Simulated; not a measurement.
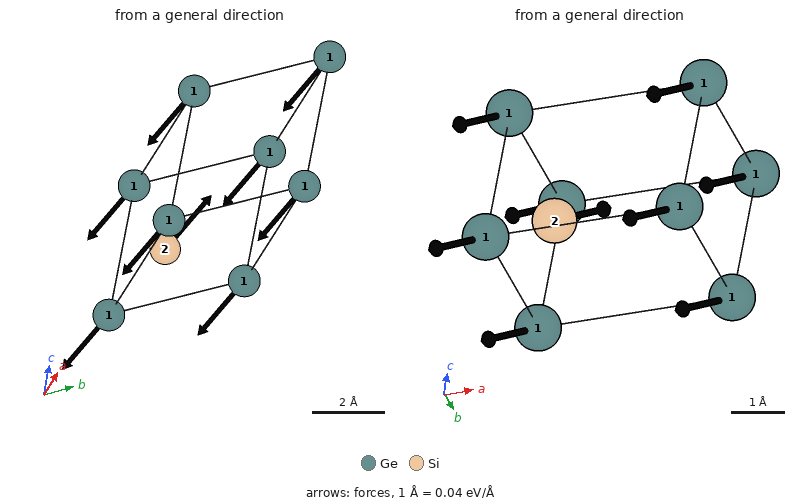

We look at a spheres-only model of the crystal from two general directions. The simulation cell is drawn as a box. The arrows are the computed forces on the atoms.

System: SiGe. Computational set-up: unnamed code, DFT, PBE, plane waves, PAW, wavefunction cutoff 420 eV, k-points on an 8×8×8 grid, Fermi-Dirac smearing of 0.02 eV, no spin polarisation.

### Is the structure at a minimum of the energy?

No. The atoms still feel forces of up to about 0.063 eV/Å, above a usual threshold of 0.01 to 0.03 eV/Å.

### Which atom carries the strongest force?

Ge1 and Si2, about 0.063 eV/Å.

Its origin is a structure type filled with these elements by a generator (whether the compound takes this form wasn't checked). The cell was then strained or its atoms displaced on purpose. It was run through an electronic-structure code as a DFT input.

The PBE single point behind this (2 atoms in its input) took 2.4 s of wall time on 4 threads (processor not recorded). The program was a development build.
